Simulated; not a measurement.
# Geometry relaxation, with input and output: GaSb (part 2 of 2)

GaSb (Pm-3m, 2 atoms in the cell); DFT, PBE, PAW with the program's default frozen-core files, scalar-relativistic, no spin polarisation; cutoff 420 eV, 13×13×13 k-mesh, Fermi–Dirac smearing of 0.1 eV. The structure was built on a prototype by a generator; it need not be a known phase. It belongs to a series of runs on one base structure; here: cell relaxed at zero pressure.

Geometry of the input (Å; fractional positions):
```
3.1426  0.0000  0.0000
0.0000  3.1426  0.0000
0.0000  0.0000  3.1426
Ga 0.0000  0.0000  0.0000
Sb 0.5000  0.5000  0.5000
```

Output, continued:
```
SCF iter   1: F=—  HF=-10267.259574 eV  |F-HF|=—  |Δ(HF+E_count)|=         —  Δρ=2.39e-4  dr2=3.34e-5  ethr=5.14e-8  ⟨swp⟩=3.0  Hψ=11642  notcnv=0
eigensolver tolerance schedule calibrated: the retry pair's looser diagonalisation under-reported the residual by θ = 0.57 (0.12/decade); ethr = c·dr2/N_el runs at the constant in force after the calibration composes with the one it found (an armed cap, an earlier calibration), c = 7.1e-2
preconditioner: auto → Kerker (q_TF=auto, 2.501 Å⁻¹)  [metal: Δε(μ)=0.019 eV  Ē_g=17.556 eV  σ=0.100 eV  W_gap=0.05  n_scr=18 (ndim 8)  ℏωp=22.9 eV  f_vac=0.000  D(μ)=1.37/eV (n_scr^D=6)]
SCF iter   2: F=—  HF=-10267.259563 eV  |F-HF|=—  |Δ(HF+E_count)|=   1.12e-5  Δρ=1.57e-4  dr2=1.41e-5  ethr=5.14e-8  ⟨swp⟩=1.0  Hψ=1851  notcnv=0
SCF iter   3: F=-10267.259561 eV  HF=-10267.259561 eV  |F-HF|=1.67e-7  |Δ(HF+E_count)|=   2.10e-6  Δρ=2.09e-5  dr2=1.52e-7  ethr=5.04e-10  ⟨swp⟩=7.4  Hψ=11054  notcnv=0
SCF 9 converged in 3 iterations: F = -10267.259561 eV  dr2 = 1.52e-7
relax step   9: F+E_penalty+E_count = -10267.25956080 eV  Δ(F+E_penalty+E_count) = -1.122e-3 eV  max|allowed force component| = 7.613e-29 eV/Å  Δτ_max = 0.0000 Å  P = +0.049 GPa  Ω = 47.132 Å³  energy of the carried Pulay correction = -4.974e-4 eV  (3 SCF iters, dr2 threshold 2.00e-7 eV, accepted)
Basis set: ecut = 420 eV, 925 PW (Γ), exchange–correlation on 50×50×50 points (8 copies of the dense FFT grid, shifted against one another)
iter 1 solved again at ethr=1.17e-7 eV; its pass at ethr=3.10e-3 eV (dr2=3.29e-5 eV) is discarded
SCF iter   1: F=—  HF=-10267.259717 eV  |F-HF|=—  |Δ(HF+E_count)|=         —  Δρ=2.92e-4  dr2=9.92e-7  ethr=1.17e-7  ⟨swp⟩=3.0  Hψ=13211  notcnv=0
preconditioner: auto → Kerker (q_TF=auto, 2.501 Å⁻¹)  [metal: Δε(μ)=0.020 eV  Ē_g=17.556 eV  σ=0.100 eV  W_gap=0.05  n_scr=18 (ndim 8)  ℏωp=22.9 eV  f_vac=0.000  D(μ)=1.37/eV (n_scr^D=6)]
SCF iter   2: F=—  HF=-10267.259910 eV  |F-HF|=—  |Δ(HF+E_count)|=   1.93e-4  Δρ=1.51e-4  dr2=4.77e-7  ethr=3.54e-9  ⟨swp⟩=2.0  Hψ=2305  notcnv=0
SCF iter   3: F=—  HF=-10267.259961 eV  |F-HF|=—  |Δ(HF+E_count)|=   5.12e-5  Δρ=5.85e-5  dr2=7.23e-8  ethr=1.70e-9  ⟨swp⟩=2.0  Hψ=2268  notcnv=0
SCF iter   4: F=—  HF=-10267.259970 eV  |F-HF|=—  |Δ(HF+E_count)|=   9.07e-6  Δρ=5.31e-6  dr2=3.36e-9  ethr=2.58e-10  ⟨swp⟩=2.0  Hψ=2380  notcnv=0
SCF iter   5: F=—  HF=-10267.259970 eV  |F-HF|=—  |Δ(HF+E_count)|=   6.01e-8  Δρ=9.81e-7  dr2=2.57e-10  ethr=1.20e-11  ⟨swp⟩=2.0  Hψ=2582  notcnv=0
SCF iter   6: F=-10267.259970 eV  HF=-10267.259970 eV  |F-HF|=0.00e0  |Δ(HF+E_count)|=  5.49e-10  Δρ=1.95e-7  dr2=1.42e-11  ethr=1.00e-12  ⟨swp⟩=4.2  Hψ=8639  notcnv=0
SCF 10 converged in 6 iterations: F = -10267.259970 eV  dr2 = 1.42e-11
relax step  10: F+E_penalty+E_count = -10267.25996993 eV  Δ(F+E_penalty+E_count) = -4.091e-4 eV  max|allowed force component| = 4.628e-29 eV/Å  Δτ_max = 0.0000 Å  P = +0.032 GPa  Ω = 47.132 Å³  stress off target by 3.23e-2 GPa  SCF on the basis re-selected at this cell (its energy is not comparable with the rows above)  (6 SCF iters)
```

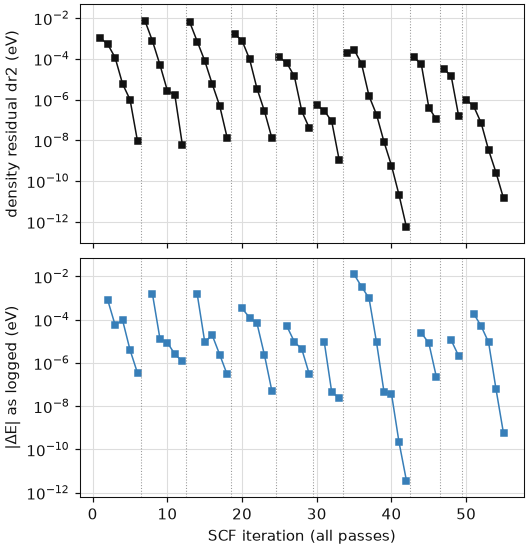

Convergence of the self-consistent field: density residual dr2 and size of the energy change against the SCF iteration. The dotted lines part the SCF passes of the relaxation: geometry steps, rejected trials and re-solves on a re-selected basis. The 10 passes take 3 to 9 iterations each, 55 in all.

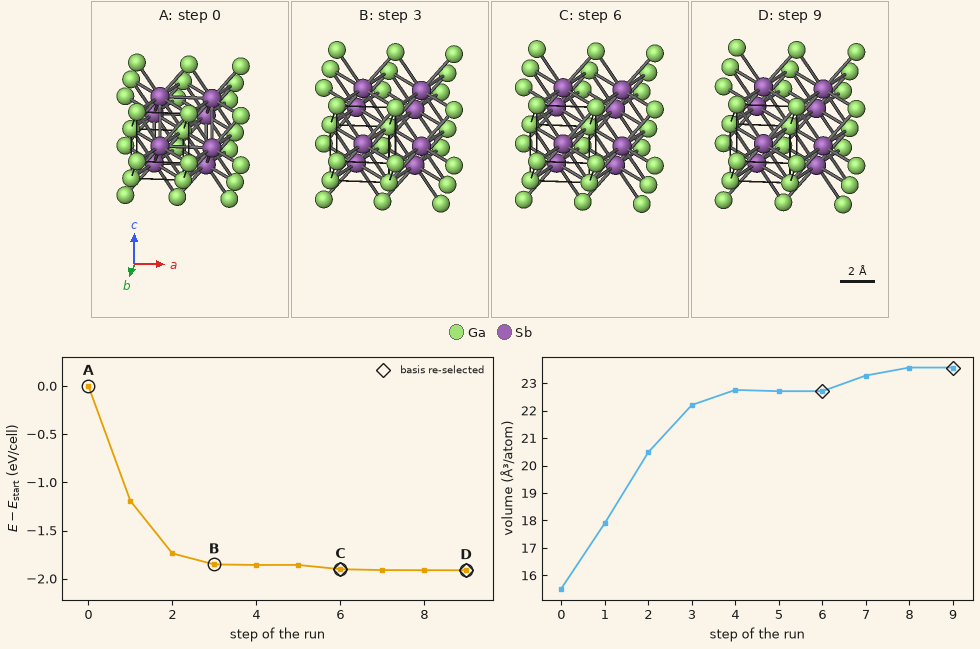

Frames of the relaxation (ball-and-stick view of the cell of the calculation, repeated 2 × 2 × 2, seen at an oblique angle) above the curves, on which the letters mark them (the first geometry is step 0 here and step 1 in the log).

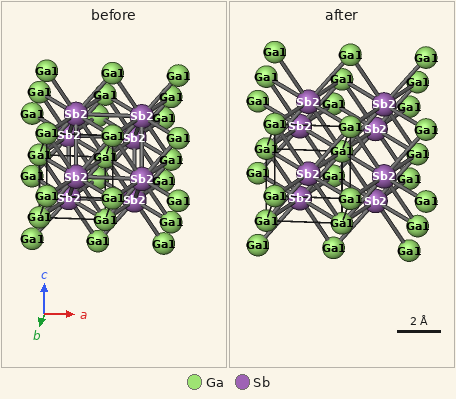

Before (left) and after (right) the relaxation, at one scale (ball-and-stick view of the cell of the calculation, repeated 2 × 2 × 2, seen at an oblique angle). No atom moves by more than 0.005 Å relative to the cell. The drawn cell changes as follows: a = b = c 3.143 → 3.612 Å (+14.9 %); the volume changes by +51.9 %. Among the contacts that change: Sb2–Sb2 3.143 → 3.612 Å, Ga1–Sb2 2.722 → 3.128 Å. The space group stays Pm-3m (No. 221). Over 7 geometry steps the energy falls by 1.912 eV per cell of the calculation. All forces vanish by symmetry, so only the cell relaxes. The pressure goes from 57.34 to 0.03 GPa. 1 further SCF at an unchanged geometry re-selected the plane-wave basis for the new cell. The energy change given includes the shifts at the re-selections in mid-walk, which come without any move. A last SCF at the same geometry on a re-selected plane-wave basis shifts the energy by −0.4 meV per cell of the calculation. (Atoms are counted from 1 in the order of the input.)

```
basis re-selected at this cell: Δ(F+E_penalty+E_count) = -4.091e-4 eV, ΔP = -0.017 GPa vs the last step (what re-selecting the basis moved, of the pressure what is left beyond the Pulay correction that the steps carried, after the strain that the cell walked since its last selection, with what the two solves' SCF thresholds leave and, on support functions, any second-order correction that the steps lacked; it is no measure of the basis error at this ecutwfc). The dense FFT grid was sized anew with the basis: this SCF ran on 25×25×25 points, the steps before it on 24×24×24, so part of this shift can come from that change (see relax.cell in the input reference). This SCF's stress stands 3.23e-2 GPa from its target on what of the cell is left free (relax.cell.stress_tol is 5.00e-2 GPa) and its largest allowed force component is 4.63e-29 eV/Å (relax.f_tol is 5.00e-3 eV/Å): within both
SCF converged after 6 iterations
Free energy (F): -10267.259970 eV
Harris-Foulkes:  -10267.259970 eV  (|F-HF|=0.00e0)
Internal energy: -10267.217357 eV  (E = F + TS)
E sigma→0 (E₀):  -10267.238664 eV
Entropy (-TS):   -0.042613 eV (-21.306 meV/atom)
Fermi energy:    10.414209 eV
--- Per-component energies (eV) ---
  E_band       = -186.773782
  E_kinetic    = 320.673241
  E_local      = -3266.046071  (includes V_loc(G=0)·N_el)
  E_nonlocal   = 783.509510
  E_hartree    = 1513.618992
  E_xc         = -207.738175
  E_vxc        = -154.169958  (∫ρ·V_xc dr)
  E_paw        = -6559.668659  (= ΣΔE_a)
  E_vpaw       = -897.978466  (= ΣTr[D̂ρ^β])
  E_aug_tail   = -0.000097  (compensation charges beyond the density's cutoff)
  E_ewald      = -2851.566099
  E_smearing   = -0.042613  (= −TS)
  E_closure    = 0.000000  (closes the sum)
  Σ components = -10267.259970   (vs F -10267.259970, Δ=0.00e0)
--- Forces (eV/Å), atoms counted from 1 ---
  atom   1  Ga     0.00000000    -0.00000000     0.00000000
  atom   2  Sb     0.00000000     0.00000000    -0.00000000
  max |Σ_I F_I| component: 9.26e-29 eV/Å
--- Stress (GPa, compression-positive) ---
        0.032332      -0.000000       0.000000
       -0.000000       0.032332       0.000000
        0.000000       0.000000       0.032332
  P = ⅓ Tr σ = 0.0323 GPa (0.323 kbar)
--- Band table (eV; the first three rows and the last of 84) ---
  k-point 0: bands = ["-18.7363", "-18.7363", "-18.7059", "-18.7059", "-18.7059", "-4.4278", "-4.4278", "-4.3804", "-4.3804", "-4.3804", "-1.6499", "8.2058", "9.8700", "9.8700", "9.8700", "14.5145", "14.5145", "18.9572", "18.9572", "18.9572", "23.8850", "23.8850"]
  k-point 1: bands = ["-18.7362", "-18.7344", "-18.7064", "-18.7064", "-18.7058", "-4.4276", "-4.4251", "-4.3818", "-4.3818", "-4.3804", "-1.5851", "7.7015", "9.9418", "9.9418", "10.0456", "14.5736", "15.0282", "18.5683", "18.6641", "18.6641", "23.2434", "23.2732"]
  k-point 2: bands = ["-18.7360", "-18.7291", "-18.7079", "-18.7079", "-18.7057", "-4.4271", "-4.4178", "-4.3855", "-4.3855", "-4.3803", "-1.3922", "6.6486", "10.1553", "10.1553", "10.3542", "14.7509", "16.3043", "17.6719", "17.8938", "17.8938", "21.8898", "23.0251"]
  k-point 83: bands = ["-18.7245", "-18.7245", "-18.7245", "-18.6853", "-18.6853", "-4.4324", "-4.4315", "-4.4315", "-4.3484", "-4.3484", "3.0721", "6.8489", "7.8916", "7.9697", "7.9697", "9.9526", "9.9526", "10.3982", "27.9810", "28.3702", "28.3702", "29.0129"]
--- Relaxed structure (8 steps of the walk, 8 accepted, 2 SCFs on fresh bases) ---
  F+E_penalty+E_count = -10267.25996993 eV   max|allowed force component| = 4.628e-29 eV/Å   (the final SCF, on the basis selected at the relaxed cell)
  cell:  # Å, volume = 47.1320 Å³
    - [3.6122003625932284, 1.2839532962581571e-33, 6.419766481290786e-34]
    - [0.0, 3.6122003625932284, -2.5679065925163143e-34]
    - [1.283953296258157e-34, -2.5679065925163143e-34, 3.6122003625932284]
  atoms:
    - { symbol: Ga, position: [8.171167557357462e-34, 1.9159680376845203e-47, 8.171167557354674e-35] }
    - { symbol: Sb, position: [0.49999999999999994, 0.49999999999999994, 0.49999999999999994] }
```

File rho_z.tsv:
```
# z_ang	rho[e/angstrom^3]
# format = dft-planar-average/11
# lattice	3.612200363	0.000000000	0.000000000
# lattice	0.000000000	3.612200363	-0.000000000
# lattice	0.000000000	-0.000000000	3.612200363
# sites	2
# site	31	0.000000000	0.000000000	0.000000000
# site	51	1.806100181	1.806100181	1.806100181
0.000000	1.381850e0
0.144488	1.150477e0
0.288976	7.087630e-1
0.433464	3.994726e-1
0.577952	2.681447e-1
0.722440	2.272204e-1
0.866928	2.247508e-1
1.011416	2.503089e-1
1.155904	3.150320e-1
1.300392	4.474251e-1
1.444880	6.690701e-1
1.589368	9.393529e-1
1.733856	1.135017e0
1.878344	1.135017e0
2.022832	9.393529e-1
2.167320	6.690701e-1
2.311808	4.474251e-1
2.456296	3.150320e-1
2.600784	2.503089e-1
2.745272	2.247508e-1
2.889760	2.272204e-1
3.034248	2.681447e-1
3.178736	3.994726e-1
3.323224	7.087630e-1
3.467712	1.150477e0
```

File v_z.tsv:
```
# z_ang	v_es[eV]	v_tot[eV]
# format = dft-planar-average/11
# xc	pbe
# density_cutoff_ev	1680
# datasets	Ga=:simpson_from_first_knot:soft	Sb=:simpson_from_first_knot:soft
# lattice	3.612200363	0.000000000	0.000000000
# lattice	0.000000000	3.612200363	-0.000000000
# lattice	0.000000000	-0.000000000	3.612200363
# sites	2
# site	31	0.000000000	0.000000000	0.000000000
# site	51	1.806100181	1.806100181	1.806100181
0.000000	6.419322e0	-3.701253e0
0.144488	6.494115e0	-3.575178e0
0.288976	6.713804e0	-3.239647e0
0.433464	7.046408e0	-2.757668e0
0.577952	7.446363e0	-2.199152e0
0.722440	7.754003e0	-1.808459e0
0.866928	7.681512e0	-1.934592e0
1.011416	7.067298e0	-2.727523e0
1.155904	6.145509e0	-3.957703e0
1.300392	5.272539e0	-5.219074e0
1.444880	4.590127e0	-6.274512e0
1.589368	4.135892e0	-7.016748e0
1.733856	3.911423e0	-7.400034e0
1.878344	3.911423e0	-7.400034e0
2.022832	4.135892e0	-7.016748e0
2.167320	4.590127e0	-6.274512e0
2.311808	5.272539e0	-5.219074e0
2.456296	6.145509e0	-3.957703e0
2.600784	7.067298e0	-2.727523e0
2.745272	7.681512e0	-1.934592e0
2.889760	7.754003e0	-1.808459e0
3.034248	7.446363e0	-2.199152e0
3.178736	7.046408e0	-2.757668e0
3.323224	6.713804e0	-3.239647e0
3.467712	6.494115e0	-3.575178e0
```

Trajectory as extended XYZ (Å, eV, eV/Å), 10 frames, from step=1 to step=10:
```
2
Lattice="3.1426 0.0000 0.0000 0.0000 3.1426 0.0000 0.0000 0.0000 3.1426" Properties=species:S:1:pos:R:3:forces:R:3 step=1 energy=-10265.34753 pressure_GPa=57.34
Ga    0.0000    0.0000    0.0000    0.0000   0.0000   0.0000
Sb    1.5713    1.5713    1.5713    0.0000   0.0000   0.0000
2
Lattice="3.2958 0.0000 0.0000 0.0000 3.2958 0.0000 0.0000 0.0000 3.2958" Properties=species:S:1:pos:R:3:forces:R:3 step=2 energy=-10266.53969 pressure_GPa=26.48
Ga    0.0000    0.0000    0.0000    0.0000   0.0000   0.0000
Sb    1.6479    1.6479    1.6479    0.0000   0.0000   0.0000
2
Lattice="3.4474 0.0000 0.0000 0.0000 3.4474 0.0000 0.0000 0.0000 3.4474" Properties=species:S:1:pos:R:3:forces:R:3 step=3 energy=-10267.08510 pressure_GPa=9.26
Ga    0.0000    0.0000    0.0000    0.0000   0.0000   0.0000
Sb    1.7237    1.7237    1.7237    0.0000   0.0000   0.0000
2
Lattice="3.5412 0.0000 0.0000 0.0000 3.5412 0.0000 0.0000 0.0000 3.5412" Properties=species:S:1:pos:R:3:forces:R:3 step=4 energy=-10267.19972 pressure_GPa=1.87
Ga    0.0000    0.0000    0.0000    0.0000   0.0000   0.0000
Sb    1.7706    1.7706    1.7706    0.0000   0.0000   0.0000
2
Lattice="3.5701 0.0000 0.0000 0.0000 3.5701 0.0000 0.0000 0.0000 3.5701" Properties=species:S:1:pos:R:3:forces:R:3 step=5 energy=-10267.20509 pressure_GPa=-0.17
Ga    0.0000    0.0000    0.0000    0.0000   0.0000   0.0000
Sb    1.7850    1.7850    1.7850    0.0000   0.0000   0.0000
2
Lattice="3.5677 0.0000 0.0000 0.0000 3.5677 0.0000 0.0000 0.0000 3.5677" Properties=species:S:1:pos:R:3:forces:R:3 step=6 energy=-10267.20517 pressure_GPa=-0.00
Ga    0.0000    0.0000    0.0000    0.0000   0.0000   0.0000
Sb    1.7838    1.7838    1.7838    0.0000   0.0000   0.0000
2
Lattice="3.5677 0.0000 0.0000 0.0000 3.5677 0.0000 0.0000 0.0000 3.5677" Properties=species:S:1:pos:R:3:forces:R:3 step=7 energy=-10267.24916 pressure_GPa=2.05
Ga    0.0000    0.0000    0.0000    0.0000   0.0000   0.0000
Sb    1.7838    1.7838    1.7838    0.0000   0.0000   0.0000
2
Lattice="3.5973 0.0000 0.0000 0.0000 3.5973 0.0000 0.0000 0.0000 3.5973" Properties=species:S:1:pos:R:3:forces:R:3 step=8 energy=-10267.25844 pressure_GPa=0.68
Ga    0.0000    0.0000    0.0000    0.0000   0.0000   0.0000
Sb    1.7987    1.7987    1.7987    0.0000   0.0000   0.0000
2
Lattice="3.6122 0.0000 0.0000 0.0000 3.6122 0.0000 0.0000 0.0000 3.6122" Properties=species:S:1:pos:R:3:forces:R:3 step=9 energy=-10267.25956 pressure_GPa=0.05
Ga    0.0000    0.0000    0.0000    0.0000   0.0000   0.0000
Sb    1.8061    1.8061    1.8061    0.0000   0.0000   0.0000
2
Lattice="3.6122 0.0000 0.0000 0.0000 3.6122 0.0000 0.0000 0.0000 3.6122" Properties=species:S:1:pos:R:3:forces:R:3 step=10 energy=-10267.25997 pressure_GPa=0.03
Ga    0.0000    0.0000    0.0000    0.0000   0.0000   0.0000
Sb    1.8061    1.8061    1.8061    0.0000   0.0000   0.0000
```

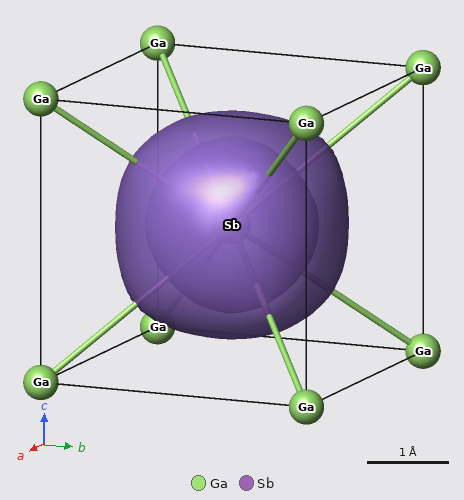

Isosurface of the electron localisation function at 0.4 (purple), seen slightly off an axis. Core shells and regions of very low density are left out. Sticks mark near contacts. The outline is the cell set on symmetry axes. Profiles from the grid: Ga–Sb (3.13 Å): the ELF is about 0.40 at the midpoint, as expected for metallic bonding. The fields are those of the smooth PAW valence density.

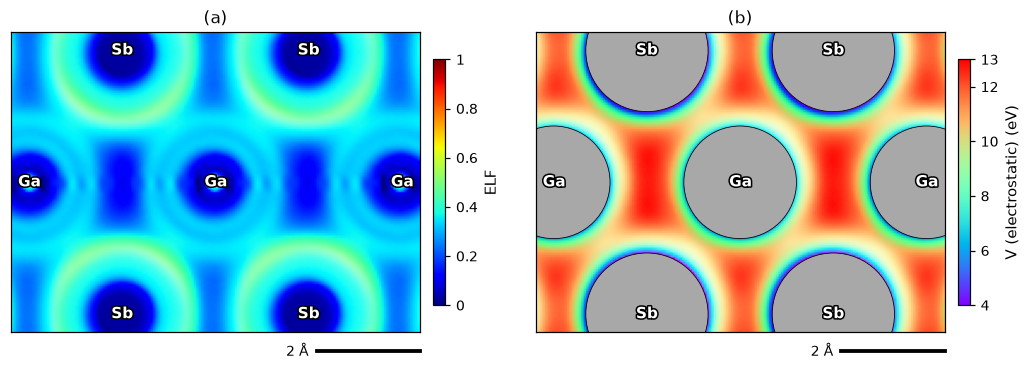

(a) electron localisation function; (b) electrostatic potential (local pseudopotential plus Hartree) felt by an electron on the (011) plane of the conventional cell. Grey discs, where drawn, cover atomic cores. Ga–Sb (3.13 Å): the ELF is about 0.40 at the midpoint (nearly free electrons, as in a simple metal). The strong features right at Ga lie inside the PAW spheres (semicore, d or f shells) and say nothing about bonding. Outside the cores the potential energy rises away from the atoms and is highest about 1.9 Å from the nearest atoms; outside the discs it spans about 9 eV, and its zero is arbitrary.

The run behind this (2 atoms in its input) needed 25 s of wall time on one thread of Intel Xeon Platinum 8488C (Sapphire Rapids), with a peak memory of 0.45 GiB. Launch command: `dft run input.yaml --threads 1 --pin off --max-ram 2048MiB --backend cpu --events-out ev --progress --plain --runs-dir out`. The host was shared with other jobs. The program was a development build.
